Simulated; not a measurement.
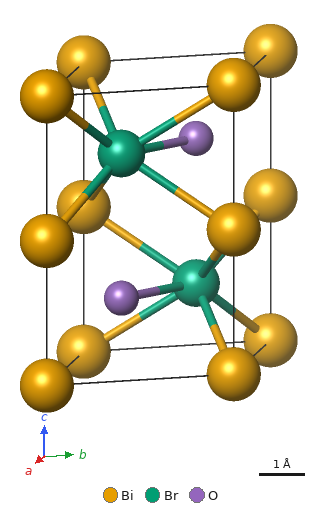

Crystalline BiBrO (built on the LiBC-194 type type), before the relaxation. Style: ball-and-stick. Shown: the cell of the calculation, slightly off an axis.

The calculation used DFT, r2SCAN+rVV10, plane waves, PAW.

The input:
```yaml
crystal:
  lattice:
    - [4.4242765007, -3.3e-09, 0.0]
    - [-2.2121382475, 3.8315358446, 0.0]
    - [0.0, 0.0, 6.5665762995]
  atoms:
    - { symbol: Bi, position: [0.0, 0.0, 0.0] }
    - { symbol: Bi, position: [0.0, 0.0, 0.5] }
    - { symbol: Br, position: [0.3333333333, 0.6666666667, 0.25] }
    - { symbol: Br, position: [0.6666666667, 0.3333333333, 0.75] }
    - { symbol: O, position: [0.3333333333, 0.6666666667, 0.75] }
    - { symbol: O, position: [0.6666666667, 0.3333333333, 0.25] }
kpoints:
  mp_grid: { grid: [6, 6, 4] }
hamiltonian:
  xc: r2scan
  dispersion: rvv10
scf:
  occupations: { method: fermi_dirac, width: 0.03 }
relax:
  f_tol: 0.01
  cell: {}
  max_steps: 120
```

Command:
```bash
dft run input.yaml --threads 2 --pin off --max-ram 2211MiB --backend cpu --events-out ev --progress --plain --runs-dir out
```

Question: Where does the relaxation end?

Answer: After 3 accepted moves (5 points after the start) the energy has fallen by 7.5 meV per atom. All forces vanish by symmetry, so only the cell relaxes. The pressure goes from 1.64 to 0.00 GPa. The line search rejected the trial step at point 1 of the run, counted from 0. The SCF was repeated once at an unchanged geometry on a basis and grid sized afresh for the cell, which shifted the energy by 0.1 meV per atom at most. No atom moves by more than 0.005 Å relative to the cell. Cell: a = b 4.424 → 4.499 Å (+1.7 %), c 6.567 → 6.460 Å (−1.6 %). Volume +1.7 %. Some distances before and after: Br3–O6 2.554 → 2.597 Å, Bi1–Br3 3.036 → 3.058 Å. The space group stays P6_3/mmc (No. 194).

History of the run:

| step | E − E(0), meV/atom | pressure, GPa | volume, Å³/atom | note |
| --- | --- | --- | --- | --- |
| 0 | 0.00 | 1.64 | 18.553 |  |
| 1 | 0.96 | -0.40 | 18.990 | rejected |
| 2 | -6.76 | -0.84 | 19.067 |  |
| 3 | -7.36 | 0.06 | 18.855 |  |
| 4 | -7.36 | 0.00 | 18.869 |  |
| 5 | -7.47 | 0.00 | 18.869 | same geometry, new basis |

Final geometry:

```
Bi Br O
1.0
     4.49851    0.00000    0.00000
    -2.24925    3.89582    0.00000
     0.00000    0.00000    6.45998
Bi Br O
2 2 2
Direct
  0.00000 0.00000 0.00000
  0.00000 0.00000 0.50000
  0.33333 0.66667 0.25000
  0.66667 0.33333 0.75000
  0.33333 0.66667 0.75000
  0.66667 0.33333 0.25000
```

The end point in the same view:

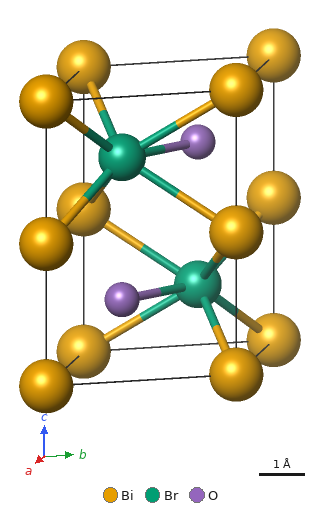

Time and hardware: the r2SCAN+rVV10 relaxation behind this (6 atoms in its input) took 2.5 min on 2 threads of AMD EPYC (Zen 3), with a peak memory of 0.87 GiB. The host was shared, so the time is rough. The program was a development build.
